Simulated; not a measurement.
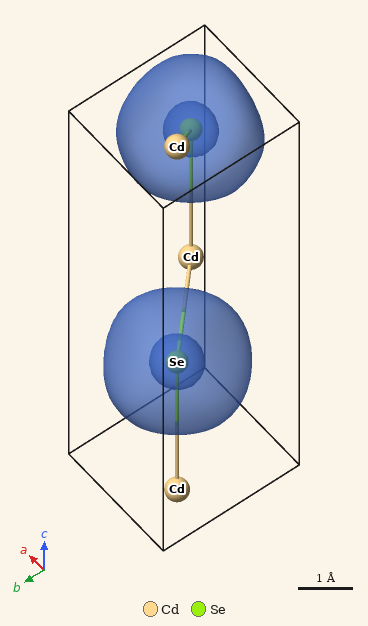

Figure. CdSe. Isosurface of the ELF at 0.6 (blue), seen at an oblique angle. Core shells and regions of very low density are left out. Sticks mark near contacts.

Space group P6₃mc; started from the wurtzite prototype, which need not be the ambient phase; changed on purpose from its base cell (uniaxial z strain +2.0%).

Theory: DFT, HSE06, plane waves, PAW.

Core electrons are frozen (PAW), and the valence fields are smoothed inside the atomic spheres.

```
Cd Se
1.0
     4.34072    0.00000    0.00000
    -2.17036    3.75918    0.00000
     0.00000    0.00000    7.21818
Cd Se
2 2
Direct
  0.33333 0.66667 0.00156
  0.66667 0.33333 0.50156
  0.33333 0.66667 0.37344
  0.66667 0.33333 0.87344
```

Question: Describe the localisation domains.

Answer: The surface consists of two regions wrapped around Se (the valence shell of each), counted in one cell of 4 atoms. Any copies at cell faces, edges or corners count once.

Values along the shortest contacts:
Cd–Se (2.67 Å): the ELF is about 0.40 at the midpoint and 0.15 at its lowest between the atoms.

Question: Does the calculation make it a metal, or give it a gap?

Answer: It is gapped, with a Kohn–Sham gap of 1.5 eV on the k-point mesh (the band edges may lie off the mesh, which would make the gap smaller).

Timing: the HSE06 single point behind this (4 atoms in its input) took 5 min (wall time) on 4 threads of Intel Xeon at 2.5 GHz (Skylake/Cascade Lake), with a peak memory of 3.4 GiB. Launch command: `dft run input.yaml --threads 4 --pin off --max-ram 4608MiB --backend cpu --events-out ev --progress --plain --runs-dir out`. The host was shared with other jobs. The program was a development build.
